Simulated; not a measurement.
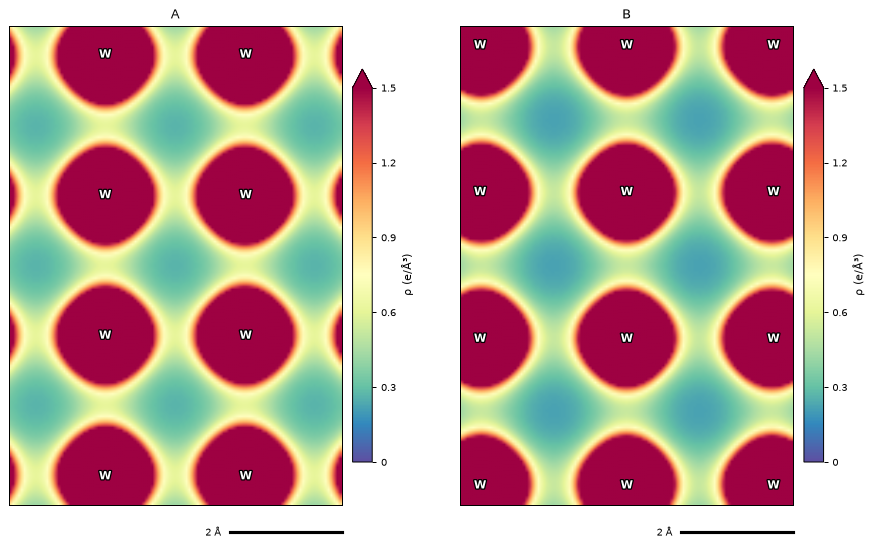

W. The valence electron density of two cells that differ in size, on the (100) plane of each (indices in the axes of the calculation cell), at one length scale and on one colour scale: B has 18.0 Å³ an atom and A 15.9.

Method: DFT, r2SCAN, plane waves (500 eV) with PAW, scalar-relativistic.

In a PAW calculation such maps are meaningful between the atoms, not at the nuclei.

What does the compression do to the bonding and the properties?

From the larger cell to the smaller, the shortest W–W contact goes from 2.62 to 2.51 Å, and the density at its midpoint from 0.53 to 0.61 e/Å³; the pressure goes from −0.7 to 36 GPa.

Timing: of two timed runs behind this (r2SCAN equation of state), the shorter took 3.8 s of wall time and the longer 4.5 s, on one thread of Intel Xeon Platinum 8259CL (Skylake/Cascade Lake). Shared hosts; development build.
